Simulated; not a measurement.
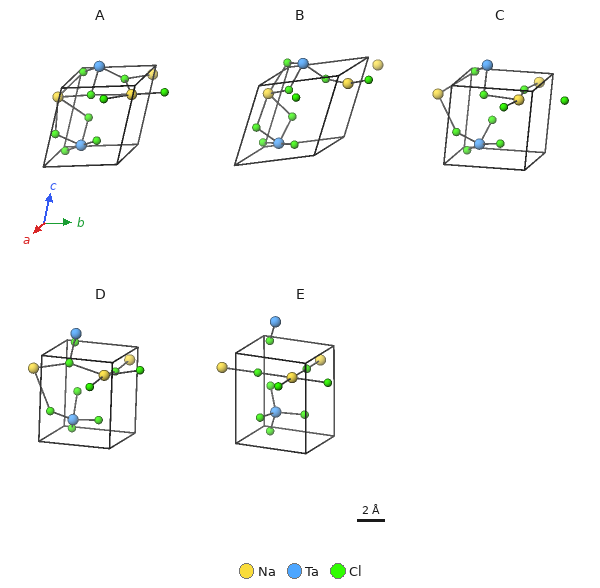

5 geometries from one relaxation of solid NaTaCl6 (built on the MoWO6-8 type type), in shuffled order. Style: ball-and-stick. Shown: the cell of the calculation, slightly off an axis.

Case: shaken.

Method: DFT, PBEsol, plane waves, PAW. Settings: plane-wave cutoff 420 eV; k-point mesh 4 × 4 × 4; occupations fermi dirac; smearing width 0.05 eV; no spin polarisation; cell and atoms relaxed; force threshold 0.01 eV/Å; at most 120 steps.

Question: Order the frames from highest to lowest energy.

Answer: E, D, C, A, B. They are steps 0, 12, 23, 37, 59, at +371 meV per atom, +208 meV per atom, +144 meV per atom, +24.7 meV per atom relative to the last. The largest moves relative to the cell, 2.72 Å, are those of Na and Cl atoms. By element the largest moves are Cl 2.72 Å, Na 2.69 Å, Ta 1.08 Å. Cell: a 5.914 → 6.130 Å (+3.6 %), b 5.806 → 6.748 Å (+16.2 %), c 7.108 → 6.759 Å (−4.9 %), α 92.2° → 60.4°, β 89.5° → 90.2°, γ 88.2° → 89.0°. Volume −0.3 %. Some distances before and after: Cl–Na 2.947 → 5.280 Å, Cl–Na 4.794 → 2.787 Å, Cl–Ta 4.354 → 2.355 Å, Cl–Ta 4.208 → 2.354 Å. New bonds form, among them: Cl–Na (4.42 → 2.79 Å), Cl–Na (4.47 → 2.79 Å), Cl–Na (4.61 → 2.79 Å), Cl–Na (4.79 → 2.79 Å). Bonds break, among them: Cl–Na (2.84 → 4.56 Å), Cl–Na (2.95 → 5.28 Å). Bond angles that change, for instance: Cl–Na–Cl 90.9° → 166.6°, Cl–Ta–Cl 105.0° → 178.9°, Cl–Ta–Cl 112.2° → 89.5°. The space group stays P1 (No. 1). After 51 accepted moves (59 points after the start) the energy has fallen by 371 meV per atom. The largest force component goes from 1.2 to 0.001 eV/Å. The pressure goes from −0.25 to 0.01 GPa. The line search rejected the trial steps at points 13, 28, 32, 39, 46, 54 of the run, counted from 0. The SCF was repeated twice at an unchanged geometry on a basis and grid sized afresh for the cell, which shifted the energy by 4.1 meV per atom at most.

Limits of the set-up: layers or molecules are held without a dispersion correction, so any spacing between them is unreliable.

Time and hardware: the PBEsol relaxation behind this (8 atoms in its input) took 5.7 min of wall time on 4 threads of Arm Neoverse V2, with a peak memory of 0.72 GiB. The command was `dft run input.yaml --threads 4 --pin off --max-ram 4608MiB --backend cpu --events-out ev --progress --plain --runs-dir out`. The host was shared, and the program was a development build.
